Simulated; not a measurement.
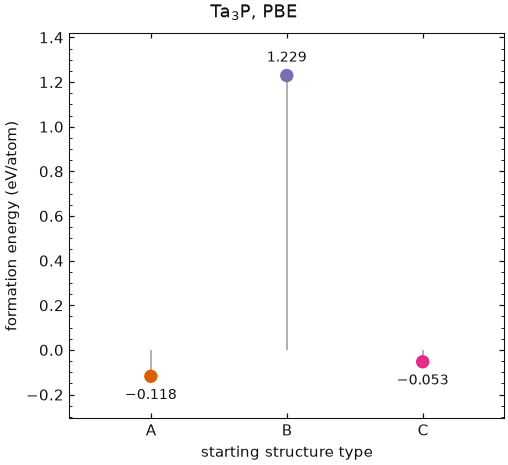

The picture above shows the formation energy of each starting structure type for Ta₃P. The labels are replaced by letters. In alphabetical order the cases are: Cu3Au (L1_2); ReO3 type; TiAl3 (D0_22).

Computed with an electronic-structure code: a formula put on the sites of a structure type, uncorrected energy per atom over the elements' standard states (H N O F Cl as gases), plane-wave PAW DFT, cell and atoms relaxed at 0 K and 0 GPa, spin start parallel or as listed, metals to 4 meV/atom. Level: PBE, no spin polarisation.

wave cutoff 420 eV.

The names give the starting types; a cell can relax into another structure.

Q: Which letter stands for which starting structure type?

A: A: Cu3Au (L1_2) (−0.118 eV/atom); B: ReO3 type (1.229 eV/atom); C: TiAl3 (D0_22) (−0.053 eV/atom).

Time and hardware: 3 timed runs behind this (PBE cell relaxation; inputs of 4 atoms) took 25 s to 2.2 min of wall time each, on one thread of Arm Neoverse V2. The hosts were shared, and the program was a development build.
